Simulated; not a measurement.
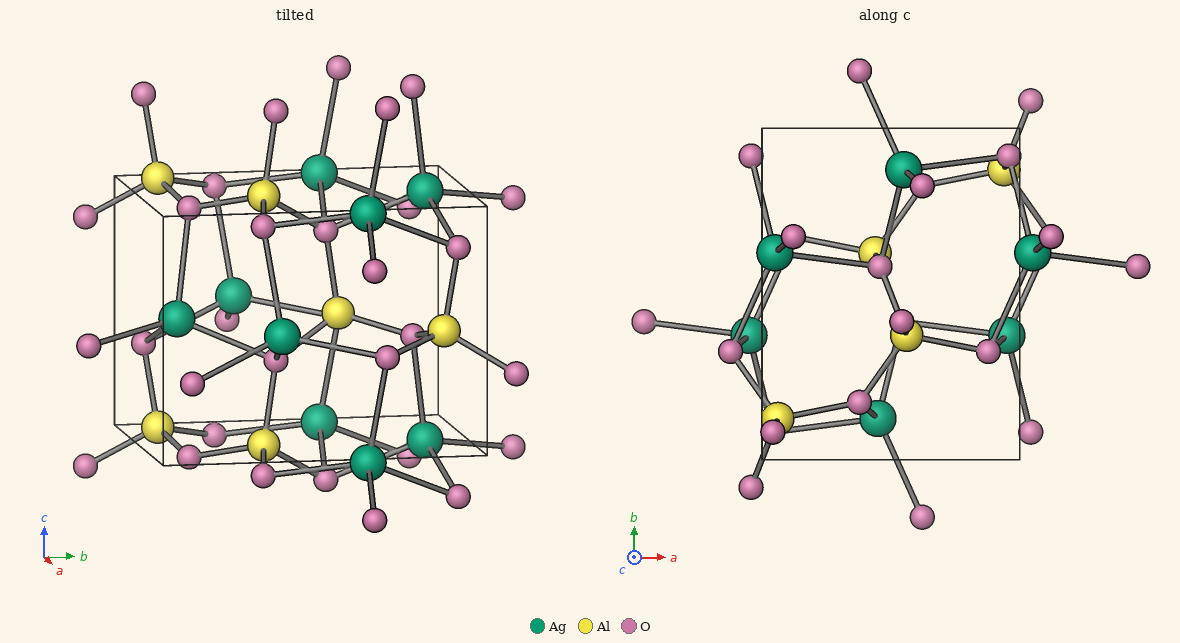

An orthographic ball-and-stick view of the structure, slightly off an axis and along the c axis. Thin lines show the conventional unit cell, with boundary atoms drawn in all their periodic places. Some neighbours outside the box are added. Cell: a = 5.40 Å, b = 6.94 Å, c = 5.31 Å, α = 90.00°, β = 90.00°, γ = 90.00°.

The model is a generated cell, made by putting these elements into a known structure type (the compound may or may not exist in this form); its atoms and cell weren't optimised. It went into a calculation with the program.

> Notes on the structure:

The compound is AlAgO$_{2}$. The lattice is primitive orthorhombic and the space group Pna2_1 (No. 33). There are 16 atoms in the cell: 4 Al, 4 Ag, 8 O. Each Ag atom is coordinated by four O in a distorted tetrahedral arrangement at about 2.3 to 2.4 Å. Each Al has four O in a tetrahedral arrangement at about 1.8 Å. O is coordinated by two Ag and two Al (about 2.3 to 2.4 Å to Ag, 1.8 Å to Al). The bonds build a three-dimensional framework.

Run with DFT, PAW plane waves, r2SCAN and these settings: a cutoff energy of 500 eV, a 5×4×5 grid in reciprocal space, Gaussian smearing of 0.011 eV, no spin polarisation.

> How large a gap does the method give, if there is one?

A semiconductor at this level, with a gap of 1.23 eV on the k-mesh.

> How charged are the atoms, by the Bader scheme?

Al +2.56 e; Ag +0.61 e; O -1.58 e.

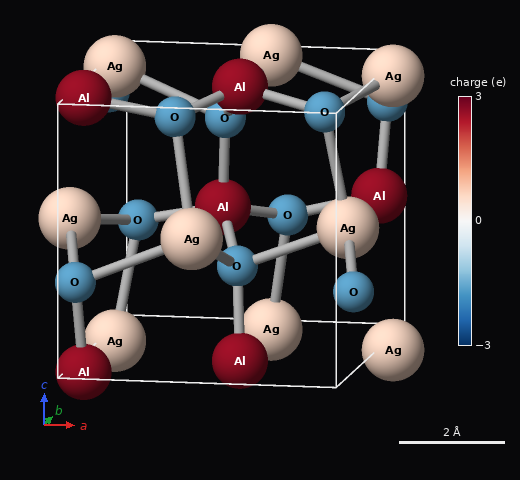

The atoms coloured by those charges. The run's cell of 16 atoms is drawn.

> Is the structure in equilibrium?

No. The largest force is 1.22 eV/Å, on O. The pressure is 1.0 GPa. The stress isn't hydrostatic: its largest component is 2.1 GPa in size.

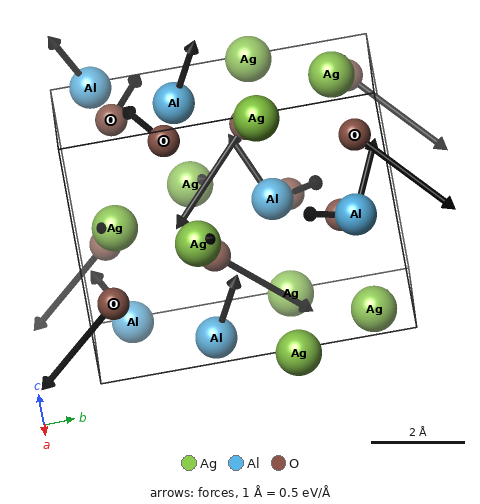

The forces as arrows. The run's cell of 16 atoms is drawn.

Run time: the run behind this (16 atoms in its input) needed 4.2 min of wall time on one thread (processor not recorded). The program was a development build.
